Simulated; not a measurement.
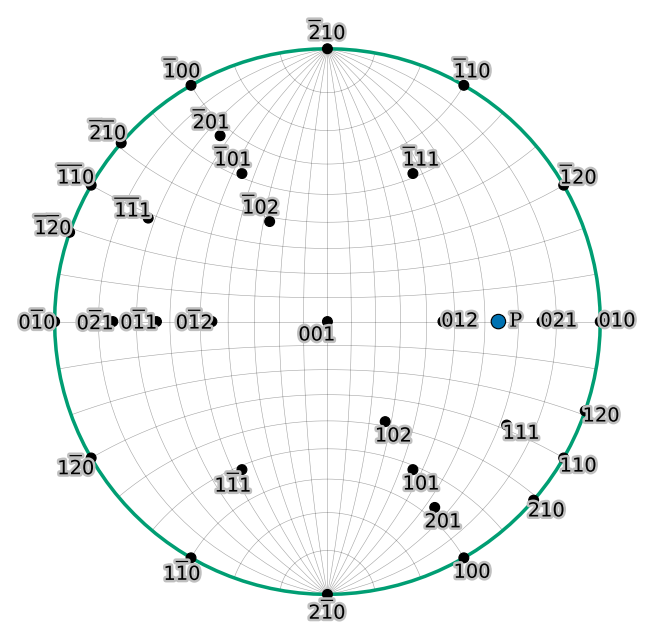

Crystal: Ta, the input geometry of an electronic-structure calculation (not necessarily at equilibrium); the starting structure was generated, so it need not be a known form of this composition. Stereographic projection of plane normals (upper hemisphere) centred on (0 0 1). Geometry calculated from the standardised cell; symmetry tolerance 0.002 Å.

a = 2.879 Å, b = 2.879 Å, c = 5.146 Å, α = 90.00°, β = 90.00°, γ = 120.00°.

### Index the pole marked P.

P is (0 1 1), in four indices (0 1 −1 1), 64.1° from the centre.

### Which zone does the coloured great circle trace?

The zone [0 0 1]: its poles satisfy l = 0.

### What is the angle between the normals of (−1 0 0) and (1 0 1), and what are their d_hkl = 1/|g|?

154.1°; d = 2.494 Å and 2.244 Å.

Run time: the HSE06 single point behind this (2 atoms in its input) needed 3.6 min on 4 threads (processor not recorded). The program was a development build.
